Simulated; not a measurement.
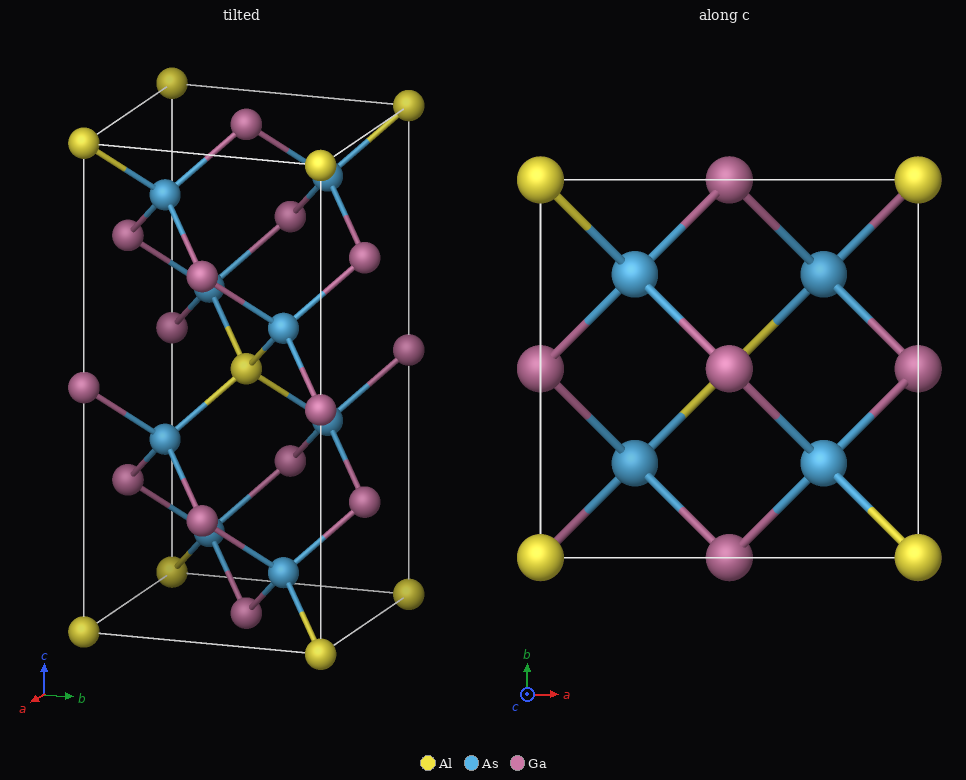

The crystal in a ball-and-stick representation, seen slightly off an axis and along the c axis. The wireframe shows the conventional unit cell.

AlGa3As4, space group I-42m (No. 121), a = 5.670 Å, b = 5.670 Å, c = 11.341 Å, α = 90.00°, β = 90.00°, γ = 90.00°. The model was built from a structure type filled with these elements by a generator (whether the compound takes this form wasn't checked). Earlier steps of the study, as a rule a relaxation of our own, may have changed the cell and positions, so they can lie some per cent off the listed ones. It was run through an electronic-structure code as a DFT input.

This one geometry was computed with an electronic-structure code (DFT, plane waves, PAW) at five levels of theory: r2SCAN, PBE, HSE06, PBE with spin-orbit coupling and PBE0. It was relaxed beforehand with r2SCAN.

Q: Which level gives the highest pressure at this volume, and what does that say about its equilibrium volume?

A: Highest: PBE (2.5 GPa) and PBE with spin-orbit coupling (2.5 GPa), which points to the largest equilibrium volume. Lowest, with the smallest volume: r2SCAN (0.0 GPa), HSE06 (0.5 GPa) and PBE0 (0.3 GPa). Levels within 0.5 GPa of each other can't be told apart.

Q: How does the band gap change with the level of theory?

A: PBE with spin-orbit coupling: a gap of 0.72 eV, direct; PBE: a gap of 0.83 eV, direct; r2SCAN: a gap of 1.34 eV, direct; HSE06: a gap of 1.70 eV, direct; PBE0: a gap of 2.29 eV, direct.

Q: Collect the results in a table.

A:
| level | cutoff (eV) | k-mesh of the run's cell | gap (eV) | pressure (GPa) |
| --- | --- | --- | --- | --- |
| r2SCAN | 500 | 6×6×6 | 1.34 | 0.0 |
| PBE | 420 | 6×6×6 | 0.83 | 2.5 |
| HSE06 | 420 | 4×4×4 | 1.70 | 0.5 |
| PBE with spin-orbit coupling | 420 | 6×6×6 | 0.72 | 2.5 |
| PBE0 | 420 | 4×4×4 | 2.29 | 0.3 |

Gaps are taken on the k-mesh, the band path or extra points of each run.

Timing: 5 timed runs behind this (inputs of 8 atoms) took 7.3 s to 1.9 min of wall time each (median 34 s), on 4 threads of Intel Xeon 6975P-C (Granite Rapids). Of these: PBE band structure, 7.3 s; r2SCAN single point, 8.4 s; PBE0 single point, 1.9 min; HSE06 single point, 1.9 min. Launch command: `dft run input.yaml --threads 4 --pin off --max-ram 6451MiB --backend cpu --events-out ev --progress --plain --runs-dir out`. This isn't a like-for-like benchmark. The hosts were shared with other jobs. The program was a development build.
